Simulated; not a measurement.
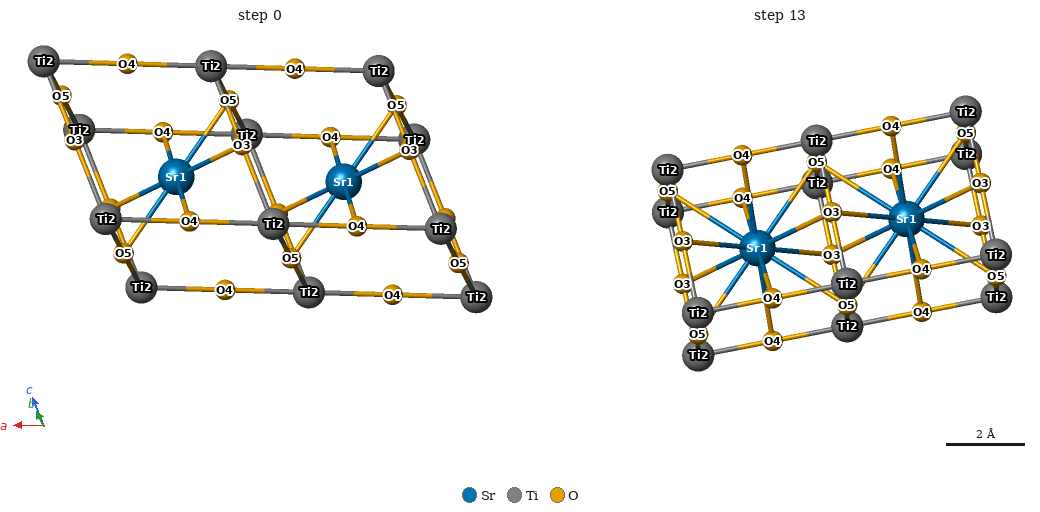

The structure of a crystal of SrTiO$_{3}$ (a generated structure, set up in R-3m) (coarse preliminary run) before (left) and after (right) a relaxation, at one scale.

Style: ball-and-stick. Shown: the cell of the calculation, repeated 2 × 1 × 1 with one cell outlined, from a free direction.

Method: DFT PBE, scalar-relativistic, plane waves, PAW. Set-up: plane-wave cutoff 420 eV; k-point mesh 6 × 6 × 6; occupations gaussian; smearing width 0.1 eV; collinear spin; cell and atoms relaxed; force threshold 0.04 eV/Å; at most 70 steps.

Q: Summarise the run.

A: No atom moves by more than 0.005 Å relative to the cell. Cell: a = b = c 4.403 → 3.936 Å (−10.6 %), α 68.2° → 90.0°, β 68.2° → 90.0°, γ 68.2° → 90.0°. Volume −13.9 %. Among the contacts that change: Sr1–Ti2 5.032 → 3.409 Å, Sr1–O3 3.645 → 2.784 Å, Sr1–O3 (another image) 2.470 → 2.783 Å, Ti2–O3 2.201 → 1.968 Å. New near contacts form, among them: Sr1–O3 (3.64 → 2.78 Å), Sr1–O4 (3.64 → 2.78 Å), Sr1–O5 (3.64 → 2.78 Å). Bond angles that change, for instance: O3–Ti2–O4 68.2° → 90.0°, O3–Ti2–O4 111.8° → 90.0°. The space group (tolerance 0.01 Å) goes from R-3m (No. 166) to Pm-3m (No. 221). The energy falls by 1341 meV per atom in 10 accepted moves (13 points after the start). All forces vanish by symmetry, so only the cell relaxes. The pressure goes from −5.54 to 0.02 GPa. The SCF was repeated 3 times at an unchanged geometry on a basis and grid sized afresh for the cell, which shifted the energy by 22.6 meV per atom at most. The program noted that the starting moments weren't kept.

The PBE cell relaxation behind this (5 atoms in its input) took 2.1 min of wall time on one thread of Arm Neoverse V1, with a peak memory of 0.41 GiB. Launch command: `dft run input.yaml --threads 1 --pin off --max-ram 2560MiB --backend cpu --events-out ev --progress --plain --runs-dir out`. The host was shared, and the program was a development build.
